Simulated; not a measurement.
Consider TiRu.

The calculation's input:

```
crystal:
  lattice:
    - [3.1417335902, 0.0, 0.0]
    - [0.0, 3.1417335902, 0.0]
    - [0.0, 0.0, 3.1417335902]
  atoms:
    - { symbol: Ti, position: [0.0, 0.0, 0.0] }
    - { symbol: Ru, position: [0.5, 0.5, 0.5] }
basis:
  ecutwfc: 420
kpoints:
  mp_grid: { grid: [14, 14, 14] }
hamiltonian:
  xc: pbe
scf:
  occupations: { method: gaussian, width: 0.1 }
output:
  forces: true
  stress: true
  eigenvalues: true
  write_density: true
  write_potential: true
  elf: true
  volumetric_format: npy
```

Run with:

```sh
dft run input.yaml --threads 1 --pin off --max-ram 2560MiB --backend cpu --events-out ev --progress --plain --runs-dir out
```

Below, planes, directions and counts refer to the conventional cell (a = 3.14 Å, b = 3.14 Å, c = 3.14 Å, α = 90.00°, β = 90.00°, γ = 90.00°).

Space group Pm-3m; a generated structure, not necessarily the stable one; changed on purpose from its base cell (volume × 1.06); computed pressure about −11 GPa in this cell; computed without spin polarisation.

These are results of an electronic-structure code, DFT PBE, scalar-relativistic, plane waves, PAW, not measurements.

### What can the converged valence pseudo-density and electron localisation function tell about the bonding?

Ti–Ru (2.72 Å): the density is about 0.31 e/Å³ at the midpoint; the ELF is about 0.30 at the midpoint; no localised pair shows between them.

### Does the calculation make it a metal, or give it a gap?

It is gapless in this calculation (a metal or semimetal).

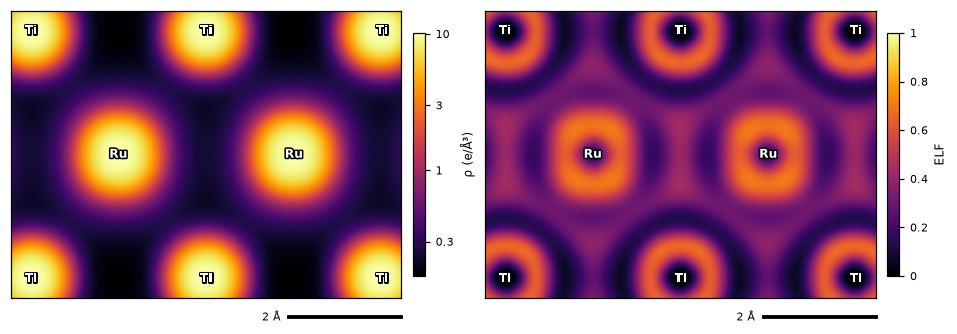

Computed valence pseudo-density and electron localisation function on the (011) plane of the conventional cell, in this order. 

The PBE single point behind this (2 atoms in its input) needed 1.5 s on one thread of AMD EPYC 9R45 (Zen 5), with a peak memory of 0.42 GiB. The host was shared, and the program was a development build.
